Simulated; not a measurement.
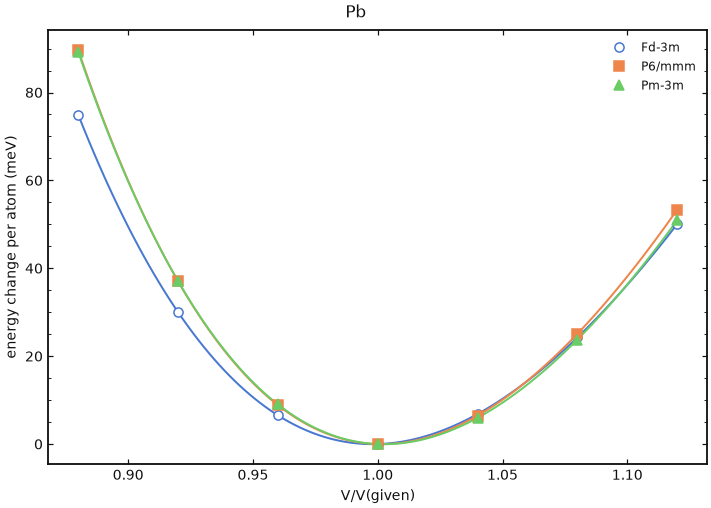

Computed with an electronic-structure code: plane-wave DFT, scalar-relativistic PAW made under PBE with cores redone for the functional, no dispersion; the given relaxed cell is scaled uniformly, energy at zero smearing counts from the unscaled cell, pressure at the given Fermi-Dirac smearing is positive in compression. Level: LDA, no spin polarisation.

| setting | value |
| --- | --- |
| wave cutoff | 420 eV |
| smearing width | 0.1 eV |

Caption: Energy change per atom against V/V(given), with one curve for each structure, for Pb. Each energy curve has its own zero, so the curves don't rank the structures.

Settings that differ: Fd-3m: k mesh 9×9×9; P6/mmm: k mesh 8×8×11; Pm-3m: k mesh 11×11×11; V(given) differs: Fd-3m 39.78 Å³/atom, P6/mmm 29.20 Å³/atom, Pm-3m 31.11 Å³/atom.

The fitted equilibrium volumes, smallest first, are P6/mmm 29.25, Pm-3m 31.19, Fd-3m 39.70 Å³/atom. The fitted bulk moduli, smallest first, are Fd-3m 33.9, Pm-3m 47.4, P6/mmm 51.9 GPa.

One of the inputs:
```
crystal:
  lattice:
    - [5.4269035153, 0.0, 0.0]
    - [-2.7134517577, 4.6998363081, 0.0]
    - [0.0, 0.0, 3.2971529423]
  atoms:
    - { symbol: Pb, position: [0.0, 1.0, 0.0] }
    - { symbol: Pb, position: [0.3333333333, 0.6666666667, 0.5] }
    - { symbol: Pb, position: [0.6666666667, 0.3333333333, 0.5] }
hamiltonian:
  xc: lda
  pseudopotentials:
    kind: paw
    paw:
      Pb: "pseudopotentials/Pb.paw"
basis:
  ecutwfc: 420
  fft_grid_basis: typed
kpoints:
  mp_grid: { grid: [8, 8, 11], shift: [0, 0, 0] }
magnetization:
  spin_polarized: false
scf:
  occupations: { method: fermi_dirac, width: 0.1 }
  lower_state_search: "off"
output:
  stress: true
```

Command:
```bash
dft run input.yaml --threads 2 --pin off --max-ram 5120MiB --backend cpu --events-out ev --progress --plain --runs-dir out
```

Run times: 21 timed runs behind this took 0.77 to 4.8 s of wall time each (median 2.3 s), on 2 threads of Arm Neoverse V1 or Arm Neoverse V2. The hosts were shared, so the times are rough. The program was a development build.
